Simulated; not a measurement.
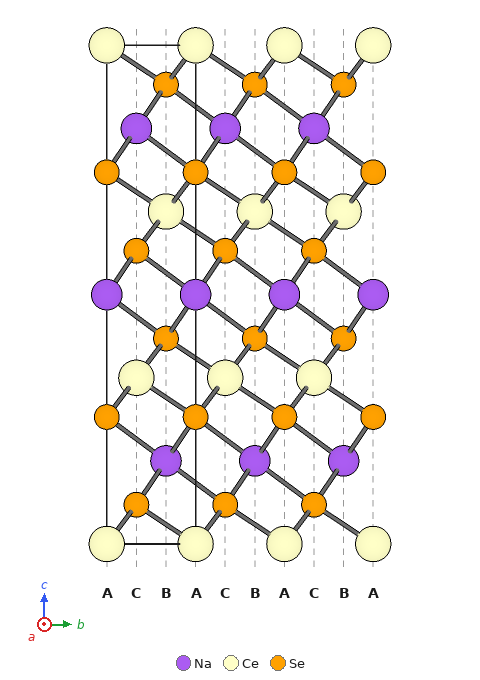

The picture looks along a close-packed row of the hexagonal mesh; c points upwards. The dashed lines mark the three columns A (0, 0), B (1/3, 2/3) and C (2/3, 1/3). The sequence starts with the first layer at or above the cell's origin.

NaCeSe₂. Coordinates: the input geometry of an electronic-structure calculation (not necessarily at equilibrium); the starting structure was generated, so it need not be a known form of this composition.

Q: Give the sequence of layers in one repeat, with element and column.

A: Ce(A) – Se(C) – Na(B) – Se(A) – Ce(C) – Se(B) – Na(A) – Se(C) – Ce(B) – Se(A) – Na(C) – Se(B) (twelve layers in 20.60 Å).

Q: How are the Se layers alone stacked?

A: Se layers alone: CABCAB, the cubic close-packed type.

Q: Which positions between or in the Se layers do the other atoms fill?

A: Na: three octahedral sites; Ce: three octahedral sites (per hexagonal cell).

Q: What short polytype symbol fits?

A: Polytype symbol O3, Delmas's symbol (site of Na and number of slabs in the repeat).

Heights of the layers:

```csv
layer,atoms (column),height (Å),to next (Å)
1,Ce(A),0.00,1.62
2,Se(C),1.62,1.81
3,Na(B),3.43,1.81
4,Se(A),5.24,1.62
5,Ce(C),6.87,1.62
6,Se(B),8.49,1.81
7,Na(A),10.30,1.81
8,Se(C),12.11,1.62
9,Ce(B),13.73,1.62
10,Se(A),15.35,1.81
11,Na(C),17.16,1.81
12,Se(B),18.98,1.62
```

The run behind this (4 atoms in its input, 2 SCF iterations) took 37 s of wall time on 4 threads (processor not recorded). The program was a development build.
